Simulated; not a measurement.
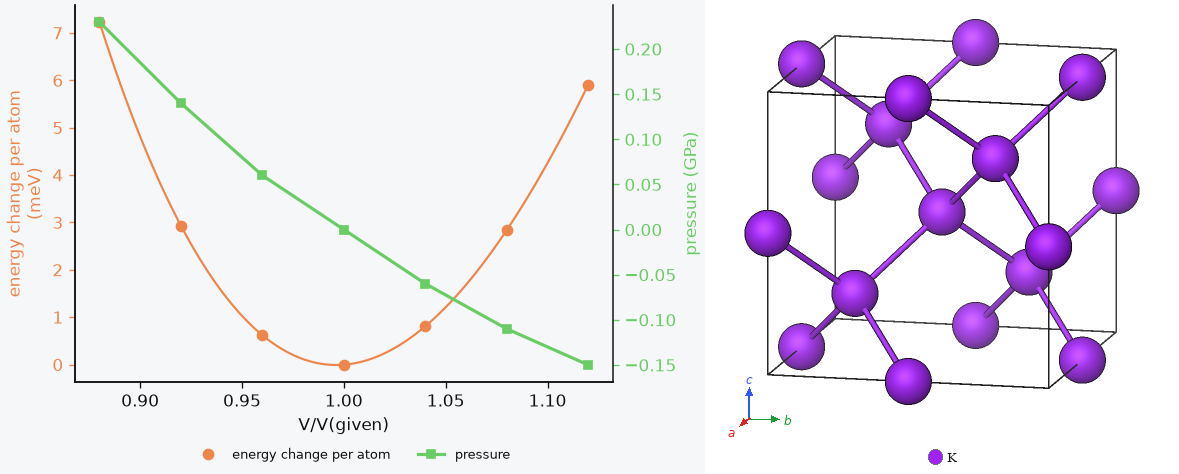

Computed with an electronic-structure code: plane-wave DFT, scalar-relativistic PAW made under PBE with cores redone for the functional, no dispersion; the given relaxed cell is scaled uniformly, energy at zero smearing counts from the unscaled cell, pressure at the given Fermi-Dirac smearing is positive in compression. Level: LDA, no spin polarisation.

| setting | value |
| --- | --- |
| wave cutoff | 420 eV |
| smearing width | 0.1 eV |
| k mesh | 7×7×7 |

Cell as given: a = 6.482 Å, b = 6.482 Å, c = 6.482 Å, α = 60.00°, β = 60.00°, γ = 60.00°; 2 atoms.

Figure. Energy change per atom and pressure against V/V(given) for K, space group Fd-3m (No. 227). The conventional cell is drawn beside the plot.

V(given) is 96.29 Å³/atom.

A third-order Birch–Murnaghan fit gives V0 = 95.93 Å³/atom, B0 = 1.51 GPa and B′ = 3.1. The energy change per atom is 7.23 meV at V/V(given) 0.88 and 5.91 meV at 1.12; the lowest computed point is at V/V(given) 1.00 (0.00 meV). The pressure falls from 0.23 GPa at V/V(given) 0.88 to −0.15 GPa at 1.12, and changes sign near 1.00.

Input of one of the runs behind the figure:
```
crystal:
  lattice:
    - [0.0, 4.5214524029, 4.5214524029]
    - [4.5214524029, 0.0, 4.5214524029]
    - [4.5214524029, 4.5214524029, 0.0]
  atoms:
    - { symbol: K, position: [0.125, 0.125, 0.125] }
    - { symbol: K, position: [0.875, 0.875, 0.875] }
hamiltonian:
  xc: lda
  pseudopotentials:
    kind: paw
    paw:
      K: "pseudopotentials/K.paw"
basis:
  ecutwfc: 420
  fft_grid_basis: typed
kpoints:
  mp_grid: { grid: [7, 7, 7], shift: [0, 0, 0] }
magnetization:
  spin_polarized: false
scf:
  occupations: { method: fermi_dirac, width: 0.1 }
  lower_state_search: "off"
output:
  stress: true
```

Timing: 7 timed runs behind this (inputs of 2 atoms) took 1.4 to 2.9 s of wall time each (median 1.8 s), on 2 threads (processor not recorded). The program was a development build.
